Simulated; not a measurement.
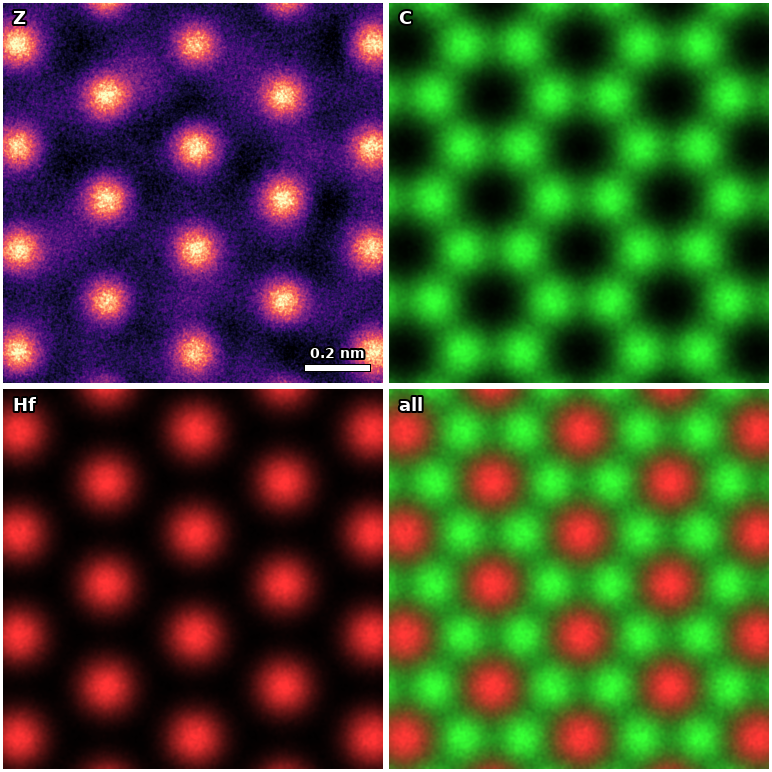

A crystal along [001]. Panel Z: The image is simulated as a sum over atoms of Z^1.8, blurred by a 1.04 Å probe (no channelling). The display is stretched by a gamma of 0.8; percentages refer to the linear signal. Shot noise and the speckle of an amorphous layer were added. The other panels are simulated element maps (the number of atoms of one element along the beam, blurred by 1.4 Å, with counting noise; each on its own scale, no channelling); the last overlays them.

### Describe the distribution of the elements over the columns.

The projected cell (3.23 × 3.23 Å, 120°) holds 3 columns: 2 of C and 1 of Hf. No column is shared by two of the mapped elements. The brightest columns of the Z-contrast image hold Hf.

The crystal is HfC (P6_3/mmc, No. 194). Structure: coordinates from a relaxation with DFT PBEsol, scalar-relativistic, plane waves, PAW; the starting structure was generated, so it need not be a known form of this composition.

Run time: the PBEsol elastic-constant run behind this (4 atoms in its input) took 98 s on 4 threads of Arm Neoverse N1. The command was `dft run input.yaml --threads 4 --pin off --max-ram 4096MiB --backend cpu --events-out ev --progress --plain --runs-dir out`. The host was shared, so the time is rough. The program was a development build.
